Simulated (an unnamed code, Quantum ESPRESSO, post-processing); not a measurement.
# Charging F-SiC-H chair, 1 layer, part 3 of 4

Aim: potential against charge for F-SiC-H chair, 1 layer facing a metal electrode, and the capacitance that follows.

Quantum ESPRESSO 7.5; plane-wave DFT, PBEsol, GBRV ultrasoft pseudopotentials; geometry by the unnamed code with PAW datasets.

So far. Step 3 (SCF with pw.x: charge -0.0247 e): Gauss's law asks for a slope of 180.95 q/A = -0.527 eV/Å in the gap; the run gives -0.527. Step 4 (SCF with pw.x: charge -0.0124 e): The electrode's potential over the Fermi level goes from 2.103 to 3.686 eV, the far face's from 1.485 to 1.280 eV.

**5. Self-consistent run**

Input file q2.in:

```
&control
  prefix = 'q2'
  outdir = './out'
  pseudo_dir = './pseudo'
  calculation = 'scf'
  tprnfor = .true.
/
&system
  ibrav = 0
  nat = 4
  ntyp = 4
  ecutwfc = 40
  ecutrho = 200
  occupations = 'smearing'
  smearing = 'fd'
  degauss = 0.004
  assume_isolated = 'esm'
  esm_bc = 'bc3'
  tot_charge = 0.0
/
&electrons
  conv_thr = 1e-08
  mixing_beta = 0.4
  electron_maxstep = 120
  mixing_mode = 'local-TF'
  startingpot = 'file'
/
ATOMIC_SPECIES
  H   1.0080  h_pbesol_v1.4.uspp.F.UPF
  C   12.0110  c_pbesol_v1.2.uspp.F.UPF
  Si  28.0850  si_pbesol_v1.uspp.F.UPF
  F   18.9984  f_pbesol_v1.4.uspp.F.UPF
CELL_PARAMETERS angstrom
  3.12947730949298 0.00000000000000 0.00000000000000
  -1.56473865474649 2.71020685058790 -0.00000000000000
  0.00000000000000 -0.00000000000000 19.37333333330000
ATOMIC_POSITIONS crystal
  H   0.666666666667 0.333333333333 0.070600706770
  C   0.666666666667 0.333333333333 0.127757062061
  Si  0.333333333333 0.666666666667 0.156631087541
  F   0.333333333333 0.666666666667 0.239103353795
K_POINTS automatic
  24 24 1 0 0 0
```

The run is started by

```sh
cp -r out/q1.save out/q2.save
OMP_NUM_THREADS=1 mpirun -n 2 pw.x -nk 2 -in q2.in > q2.out
```

Log:

```text
[banner, memory and clock lines left out]
Program PWSCF v.7.5 starts
[...]
Message from routine setup:
[...]
number of electrons       =        16.00
     number of Kohn-Sham states=           12
     kinetic-energy cutoff     =      40.0000  Ry
     charge density cutoff     =     200.0000  Ry
[...]
number of k points=    61  Fermi-Dirac smearing, width (Ry)=  0.0040
[...]
Dense  grid:    52887 G-vectors     FFT dimensions: (  27,  27, 180)
[...]
The initial density is read from file :
[...]
negative rho (up, down):  2.968E-04 0.000E+00
     Starting wfcs are   13 randomized atomic wfcs
[...]
negative rho (up, down):  2.021E-04 0.000E+00
[...]
estimated scf accuracy    <       0.00023863 Ry
[...]
negative rho (up, down):  1.097E-04 0.000E+00
[...]
estimated scf accuracy    <       0.00020198 Ry
[...]
negative rho (up, down):  3.148E-05 0.000E+00
[...]
estimated scf accuracy    <       0.00013619 Ry
[...]
negative rho (up, down):  3.562E-04 0.000E+00
[...]
estimated scf accuracy    <       0.00004834 Ry
[...]
negative rho (up, down):  3.246E-04 0.000E+00
[...]
estimated scf accuracy    <       0.00001067 Ry
[...]
negative rho (up, down):  3.178E-04 0.000E+00
[...]
estimated scf accuracy    <       0.00000623 Ry
[...]
negative rho (up, down):  4.063E-04 0.000E+00
[...]
estimated scf accuracy    <       0.00000195 Ry
[...]
negative rho (up, down):  5.264E-04 0.000E+00
[...]
estimated scf accuracy    <       0.00000130 Ry
[...]
negative rho (up, down):  5.911E-04 0.000E+00
[...]
estimated scf accuracy    <       0.00000042 Ry
[...]
negative rho (up, down):  5.803E-04 0.000E+00
[...]
estimated scf accuracy    <       0.00000031 Ry
[...]
negative rho (up, down):  5.964E-04 0.000E+00
[...]
estimated scf accuracy    <       0.00000011 Ry
[...]
negative rho (up, down):  5.831E-04 0.000E+00
[...]
estimated scf accuracy    <       0.00000005 Ry
[...]
negative rho (up, down):  5.830E-04 0.000E+00
[...]
estimated scf accuracy    <       0.00000003 Ry
[...]
negative rho (up, down):  5.806E-04 0.000E+00
[...]
the Fermi energy is    -7.0498 ev
!    total energy              =     -70.85898610 Ry
     estimated scf accuracy    <          8.4E-09 Ry
     smearing contrib. (-TS)   =      -0.00000000 Ry
     internal energy E=F+TS    =     -70.85898610 Ry
[...]
one-electron contribution =   -2244.37425728 Ry
     hartree contribution      =    1123.35078053 Ry
     xc contribution           =     -17.88846310 Ry
     ewald contribution        =    1068.05295375 Ry
     convergence has been achieved in  14 iterations
     negative rho (up, down):  5.806E-04 0.000E+00
[...]
Total force =     0.015289     Total SCF correction =     0.000341
[...]
```

This step gave:

```
Fermi energy                                                   : -7.050 eV
vacuum line at the lower end of the cell, over the Fermi level : 2.707 eV
slope of the potential above                                   : -2.11e-5 eV/Å
vacuum line at the upper end of the cell, over the Fermi level : 7.050 eV
```

The run needed 14 iterations to bring the estimated error under 1e-08 Ry.

The electrode's potential over the Fermi level goes from 3.686 to 7.050 eV, the far face's from 1.280 to 2.707 eV. The neutral sheet has a gap, in which the smearing places the Fermi level.

**6. SCF with pw.x: charge 0.0124 e**

q3.in is the input of step 5 with these lines changed:

```diff
@@ -1,3 +1,3 @@
 &control
-  prefix = 'q2'
+  prefix = 'q3'
   outdir = './out'
@@ -18,3 +18,3 @@
   esm_bc = 'bc3'
-  tot_charge = 0.0
+  tot_charge = 0.0124
 /
```

The run is started by

```sh
cp -r out/q2.save out/q3.save
OMP_NUM_THREADS=1 mpirun -n 2 pw.x -nk 2 -in q3.in > q3.out
```

Log:

```text
[banner, memory and clock lines left out]
Program PWSCF v.7.5 starts
[...]
Message from routine setup:
[...]
number of electrons       =        15.99
     number of Kohn-Sham states=           12
     kinetic-energy cutoff     =      40.0000  Ry
     charge density cutoff     =     200.0000  Ry
[...]
number of k points=    61  Fermi-Dirac smearing, width (Ry)=  0.0040
[...]
Dense  grid:    52887 G-vectors     FFT dimensions: (  27,  27, 180)
[...]
The initial density is read from file :
[...]
negative rho (up, down):  5.801E-04 0.000E+00
     Starting wfcs are   13 randomized atomic wfcs
[...]
negative rho (up, down):  5.454E-04 0.000E+00
[...]
estimated scf accuracy    <       0.00016694 Ry
[...]
negative rho (up, down):  4.856E-04 0.000E+00
[...]
estimated scf accuracy    <       0.00012114 Ry
[...]
negative rho (up, down):  4.591E-04 0.000E+00
[...]
estimated scf accuracy    <       0.00003082 Ry
[...]
negative rho (up, down):  4.516E-04 0.000E+00
[...]
estimated scf accuracy    <       0.00000441 Ry
[...]
negative rho (up, down):  4.813E-04 0.000E+00
[...]
estimated scf accuracy    <       0.00000330 Ry
[...]
negative rho (up, down):  4.955E-04 0.000E+00
[...]
estimated scf accuracy    <       0.00000263 Ry
[...]
negative rho (up, down):  5.006E-04 0.000E+00
[...]
estimated scf accuracy    <       0.00000172 Ry
[...]
negative rho (up, down):  5.307E-04 0.000E+00
[...]
estimated scf accuracy    <       0.00000039 Ry
[...]
negative rho (up, down):  5.422E-04 0.000E+00
[...]
estimated scf accuracy    <       0.00000006 Ry
[...]
negative rho (up, down):  5.612E-04 0.000E+00
[...]
estimated scf accuracy    <       0.00000006 Ry
[...]
negative rho (up, down):  5.706E-04 0.000E+00
[...]
estimated scf accuracy    <       0.00000002 Ry
[...]
negative rho (up, down):  5.833E-04 0.000E+00
[...]
the Fermi energy is   -10.0520 ev
!    total energy              =     -70.85051495 Ry
     estimated scf accuracy    <          4.8E-09 Ry
     smearing contrib. (-TS)   =      -0.00013760 Ry
     internal energy E=F+TS    =     -70.85037735 Ry
[...]
one-electron contribution =   -2242.81995554 Ry
     hartree contribution      =    1121.79381946 Ry
     xc contribution           =     -17.87719502 Ry
     ewald contribution        =    1068.05295375 Ry
     convergence has been achieved in  12 iterations
     negative rho (up, down):  5.833E-04 0.000E+00
[...]
Total force =     0.017692     Total SCF correction =     0.000337
[...]
```

Numbers from this step:

| Property | Result |
| --- | --- |
| Fermi energy | -10.05 eV |
| vacuum line at the lower end of the cell, over the Fermi level | 4.320 eV |
| slope of the potential above | 0.2645 eV/Å |
| vacuum line at the upper end of the cell, over the Fermi level | 10.05 eV |

The electrode's potential over the Fermi level goes from 7.050 to 10.052 eV, the far face's from 2.707 to 4.320 eV. The neutral sheet has a gap, in which the smearing places the Fermi level.

**7. SCF with pw.x: charge 0.0247 e**

q4.in is the input of step 6 with these lines changed:

```diff
@@ -1,3 +1,3 @@
 &control
-  prefix = 'q3'
+  prefix = 'q4'
   outdir = './out'
@@ -18,3 +18,3 @@
   esm_bc = 'bc3'
-  tot_charge = 0.0124
+  tot_charge = 0.0247
 /
```

The run is started by

```sh
cp -r out/q3.save out/q4.save
OMP_NUM_THREADS=1 mpirun -n 2 pw.x -nk 2 -in q4.in > q4.out
```

Log:

```text
[banner, memory and clock lines left out]
Program PWSCF v.7.5 starts
[...]
Message from routine setup:
[...]
number of electrons       =        15.98
     number of Kohn-Sham states=           12
     kinetic-energy cutoff     =      40.0000  Ry
     charge density cutoff     =     200.0000  Ry
[...]
number of k points=    61  Fermi-Dirac smearing, width (Ry)=  0.0040
[...]
Dense  grid:    52887 G-vectors     FFT dimensions: (  27,  27, 180)
[...]
The initial density is read from file :
[...]
negative rho (up, down):  5.828E-04 0.000E+00
     Starting wfcs are   13 randomized atomic wfcs
[...]
negative rho (up, down):  5.512E-04 0.000E+00
[...]
estimated scf accuracy    <       0.00017249 Ry
[...]
negative rho (up, down):  4.927E-04 0.000E+00
[...]
estimated scf accuracy    <       0.00012473 Ry
[...]
negative rho (up, down):  4.615E-04 0.000E+00
[...]
estimated scf accuracy    <       0.00002820 Ry
[...]
negative rho (up, down):  4.564E-04 0.000E+00
[...]
estimated scf accuracy    <       0.00000374 Ry
[...]
negative rho (up, down):  4.836E-04 0.000E+00
[...]
estimated scf accuracy    <       0.00000263 Ry
[...]
negative rho (up, down):  4.971E-04 0.000E+00
[...]
estimated scf accuracy    <       0.00000160 Ry
[...]
negative rho (up, down):  5.016E-04 0.000E+00
[...]
estimated scf accuracy    <       0.00000105 Ry
[...]
negative rho (up, down):  5.356E-04 0.000E+00
[...]
estimated scf accuracy    <       0.00000026 Ry
[...]
negative rho (up, down):  5.462E-04 0.000E+00
[...]
estimated scf accuracy    <       0.00000007 Ry
[...]
negative rho (up, down):  5.671E-04 0.000E+00
[...]
estimated scf accuracy    <       0.00000005 Ry
[...]
negative rho (up, down):  5.858E-04 0.000E+00
[...]
the Fermi energy is   -11.4857 ev
!    total energy              =     -70.84077662 Ry
     estimated scf accuracy    <          9.4E-09 Ry
     smearing contrib. (-TS)   =      -0.00021032 Ry
     internal energy E=F+TS    =     -70.84056630 Ry
[...]
one-electron contribution =   -2241.27868293 Ry
     hartree contribution      =    1120.25115452 Ry
     xc contribution           =     -17.86599163 Ry
     ewald contribution        =    1068.05295375 Ry
     convergence has been achieved in  11 iterations
     negative rho (up, down):  5.858E-04 0.000E+00
[...]
Total force =     0.024024     Total SCF correction =     0.000600
[...]
```

Read from the output:

| Quantity | Value |
| --- | --- |
| Fermi energy | -11.49 eV |
| vacuum line at the lower end of the cell, over the Fermi level | 4.379 eV |
| slope of the potential above | 0.5269 eV/Å |
| vacuum line at the upper end of the cell, over the Fermi level | 11.49 eV |

The electrode's potential over the Fermi level goes from 10.052 to 11.486 eV, the far face's from 4.320 to 4.379 eV.

**8. Ground state: charge 0.0495 e**

q5.in is the input of step 7 with these lines changed:

```diff
@@ -1,3 +1,3 @@
 &control
-  prefix = 'q4'
+  prefix = 'q5'
   outdir = './out'
@@ -18,3 +18,3 @@
   esm_bc = 'bc3'
-  tot_charge = 0.0247
+  tot_charge = 0.0495
 /
```

The run is started by

```sh
cp -r out/q4.save out/q5.save
OMP_NUM_THREADS=1 mpirun -n 2 pw.x -nk 2 -in q5.in > q5.out
```

Log:

```text
[banner, memory and clock lines left out]
Program PWSCF v.7.5 starts
[...]
Message from routine setup:
[...]
number of electrons       =        15.95
     number of Kohn-Sham states=           12
     kinetic-energy cutoff     =      40.0000  Ry
     charge density cutoff     =     200.0000  Ry
[...]
number of k points=    61  Fermi-Dirac smearing, width (Ry)=  0.0040
[...]
Dense  grid:    52887 G-vectors     FFT dimensions: (  27,  27, 180)
[...]
The initial density is read from file :
[...]
negative rho (up, down):  5.848E-04 0.000E+00
     Starting wfcs are   13 randomized atomic wfcs
[...]
negative rho (up, down):  5.356E-04 0.000E+00
[...]
estimated scf accuracy    <       0.00067947 Ry
[...]
negative rho (up, down):  5.489E-04 0.000E+00
[...]
estimated scf accuracy    <       0.00048802 Ry
[...]
negative rho (up, down):  5.176E-04 0.000E+00
[...]
estimated scf accuracy    <       0.00010942 Ry
[...]
negative rho (up, down):  4.208E-04 0.000E+00
[...]
estimated scf accuracy    <       0.00004796 Ry
[...]
negative rho (up, down):  3.866E-04 0.000E+00
[...]
estimated scf accuracy    <       0.00000856 Ry
[...]
negative rho (up, down):  3.872E-04 0.000E+00
[...]
estimated scf accuracy    <       0.00000387 Ry
[...]
negative rho (up, down):  4.034E-04 0.000E+00
[...]
estimated scf accuracy    <       0.00000180 Ry
[...]
negative rho (up, down):  4.846E-04 0.000E+00
[...]
estimated scf accuracy    <       0.00000078 Ry
[...]
negative rho (up, down):  5.306E-04 0.000E+00
[...]
estimated scf accuracy    <       0.00000032 Ry
[...]
negative rho (up, down):  5.721E-04 0.000E+00
[...]
estimated scf accuracy    <       0.00000010 Ry
[...]
negative rho (up, down):  5.684E-04 0.000E+00
[...]
estimated scf accuracy    <       0.00000010 Ry
[...]
negative rho (up, down):  5.802E-04 0.000E+00
[...]
estimated scf accuracy    <       0.00000005 Ry
[...]
negative rho (up, down):  5.900E-04 0.000E+00
[...]
the Fermi energy is   -14.3380 ev
!    total energy              =     -70.81723565 Ry
     estimated scf accuracy    <          2.8E-09 Ry
     smearing contrib. (-TS)   =      -0.00030090 Ry
     internal energy E=F+TS    =     -70.81693474 Ry
[...]
one-electron contribution =   -2238.16958240 Ry
     hartree contribution      =    1117.14267073 Ry
     xc contribution           =     -17.84297682 Ry
     ewald contribution        =    1068.05295375 Ry
     convergence has been achieved in  13 iterations
     negative rho (up, down):  5.900E-04 0.000E+00
[...]
Total force =     0.040440     Total SCF correction =     0.000131
[...]
```

Read from the output:

| Item | Value |
| --- | --- |
| Fermi energy | -14.34 eV |
| vacuum line at the lower end of the cell, over the Fermi level | 4.464 eV |
| slope of the potential above | 1.056 eV/Å |
| vacuum line at the upper end of the cell, over the Fermi level | 14.34 eV |

The electrode's potential over the Fermi level goes from 11.486 to 14.338 eV, the far face's from 4.379 to 4.464 eV.

Gauss's law asks for a slope of 180.95 q/A = 1.056 eV/Å in the gap; the run gives 1.056.

Each curve counts from the Fermi level of its own run.

The runs together. The potential energy by z:

| z (Å) | potential at -0.0247 e (eV) | potential at -0.0124 e (eV) | potential at 0 e (eV) | potential at 0.0124 e (eV) | potential at 0.0247 e (eV) | potential at 0.0495 e (eV) |
| --- | --- | --- | --- | --- | --- | --- |
| -8 | 1.48 | 1.28 | 2.71 | 4.32 | 4.38 | 4.46 |
| -6 | 1.48 | 1.28 | 2.71 | 4.32 | 4.38 | 4.46 |
| -4 | 1.47 | 1.27 | 2.71 | 4.32 | 4.38 | 4.46 |
| -2 | 1.38 | 1.21 | 2.71 | 4.32 | 4.38 | 4.46 |
| 0 | 0.985 | 0.953 | 2.66 | 4.28 | 4.34 | 4.42 |
| 2 | -5.44 | -5.24 | -3.28 | -1.68 | -1.63 | -1.58 |
| 4 | -2.27 | -1.96 | 0.119 | 1.83 | 1.98 | 2.25 |
| 6 | 3.98 | 4.60 | 6.99 | 9.02 | 9.49 | 10.4 |
| 8 | 2.99 | 4.13 | 7.05 | 9.61 | 10.6 | 12.6 |

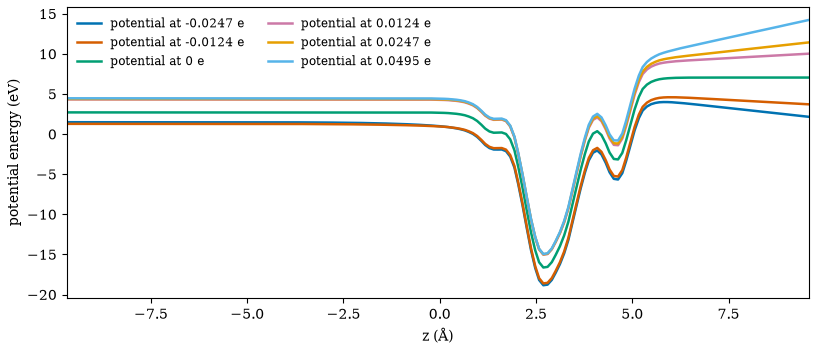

Potential energy, plotted against z.

**9. Potential against charge, and the capacitance**

Table of electrode's potential less the Fermi level by charge of the slab:

| charge of the slab (1e13 e/cm²) | electrode's potential less the Fermi level (eV) |
| --- | --- |
| -2.91 | 2.10 |
| -1.46 | 3.69 |
| 0.00 | 7.05 |
| 1.46 | 10.1 |
| 2.91 | 11.5 |
| 5.84 | 14.3 |

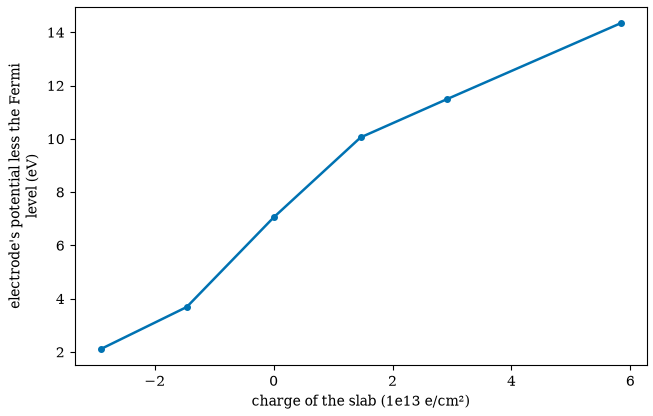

Electrode's potential less the Fermi level, plotted against charge of the slab.

Slopes between neighbouring charges; a slope that includes zero charge spans the gap. The differential capacitance by charge of the slab:

| charge of the slab (1e13 e/cm²) | differential capacitance (μF/cm²) |
| --- | --- |
| -2.19 | 1.47 |
| -0.73 | 0.696 |
| 0.73 | 0.780 |
| 2.19 | 1.62 |
| 4.37 | 1.64 |

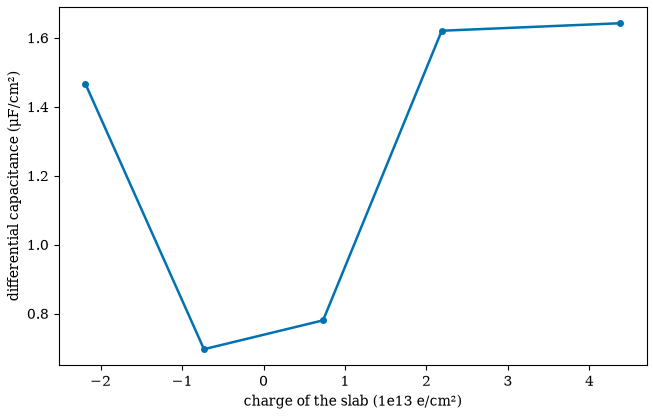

Differential capacitance against charge of the slab.

[end of part 3 of 4]

[Logs are printed without paths, hosts, clocks, repeated set-up lines and the standing remarks that a program may print on its own settings, such as how far it seeks lower states.]

[Hosts, paths, dates, database ids (printed as entryN), source tags and the programs' standing remarks are cut or masked in the printed files.]

[Maps of the electrostatic potential energy from the unnamed code leave out the sawtooth potential of an applied field or a dipole correction, so their vacuum need not be flat; planar profiles and work functions include it.]
